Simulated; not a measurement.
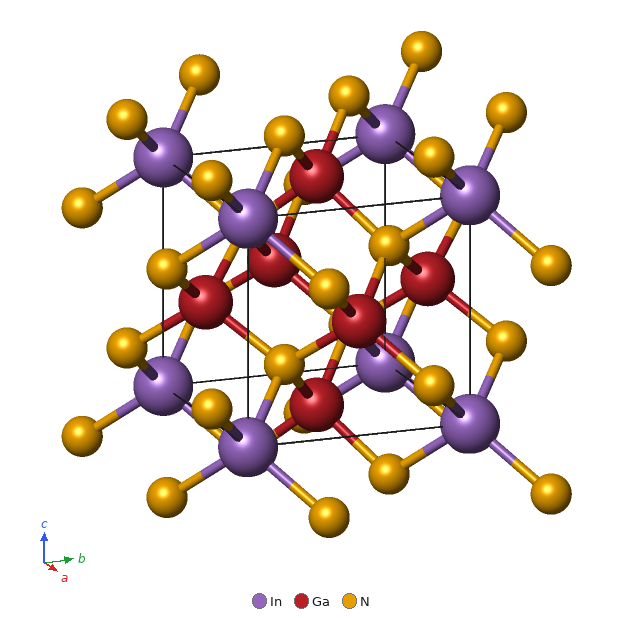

A ball-and-stick rendering, viewed slightly off an axis. The lines enclose the conventional unit cell; boundary atoms appear with their images. Some neighbours outside the box are added. Cell: a = 4.67 Å, b = 4.67 Å, c = 4.67 Å, α = 90.00°, β = 90.00°, γ = 90.00°.

Starting structure: a structure type filled with these elements by a generator (whether the compound takes this form wasn't checked). Earlier steps of the study, as a rule a relaxation of our own, may have changed the cell and positions, so they can lie some per cent off the listed ones. It was run through an electronic-structure code as a DFT input.

**In words:**

It has the composition InGa₃N₄. It takes space group P-43m (No. 215) on a primitive cubic lattice. It has 8 atoms to the cell (1 In, 3 Ga, 4 N). Each In atom has four N in a tetrahedral arrangement at about 2.1 Å around it. Ga sits among four N in a distorted tetrahedral arrangement at about 2.0 Å. About every N there are three Ga and one In in a distorted tetrahedral arrangement (about 2.0 Å to Ga, 2.1 Å to In). The bonds build a three-dimensional framework.

All computed values are from DFT LDA, scalar-relativistic, plane waves, PAW. Settings: wavefunction cutoff 420 eV, k-point mesh 6×6×6, Gaussian smearing of 0.02 eV, no spin polarisation.

**Metal or not?**

A semiconductor at this level, with a gap of 0.84 eV, direct.

**What does a Bader analysis give?**

In +1.37 e; Ga +1.47 e; N -1.45 e.

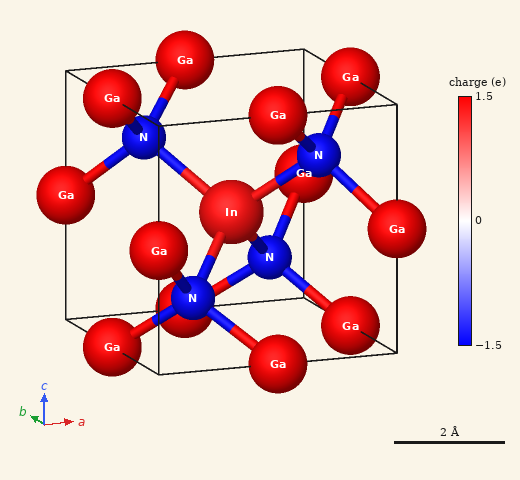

The atoms coloured by those charges. The run's cell of 8 atoms is drawn, so axes and origin can differ from the first picture.

**Is the structure relaxed at this level of theory?**

No. The largest force is 0.03 eV/Å. The pressure is -10.2 GPa, so the cell would contract.

The LDA single point behind this (8 atoms in its input) took 35 s of wall time on 4 threads of Arm Neoverse V1, with a peak memory of 0.61 GiB. The command was `dft run input.yaml --threads 4 --pin off --max-ram 8192MiB --backend cpu --events-out ev --progress --plain --runs-dir out`. The host was shared with other jobs. The program was a development build.
